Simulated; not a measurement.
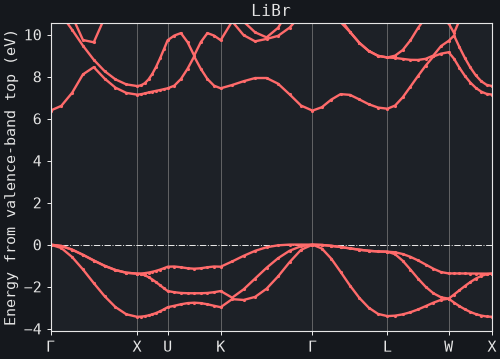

Describe the figure.

Band structure of LiBr, space group Fm-3m (No. 225), 2 atoms in the cell. Computed with an electronic-structure code: DFT with r2SCAN, PAW plane waves, no spin polarisation, 8×8×8 k mesh. Energies are counted from the top of the valence band. The path runs straight from each named point to the next.

The material is gapped. The gap along this path is 6.38 eV and direct: both edges lie at Γ. Three bands meet at the valence-band top at Γ: it is triply degenerate (spin aside). The top valence band spans 1.4 eV and the lowest conduction band 2.8 eV. The direct gaps are 10.53 eV at W, 8.50 eV at U and 8.50 eV at K.

The structure was built from a prototype or by substitution, so it need not be a known phase.

The run behind this (2 atoms in its input) took 8.5 s (wall time) on one thread (processor not recorded). The program was a development build.
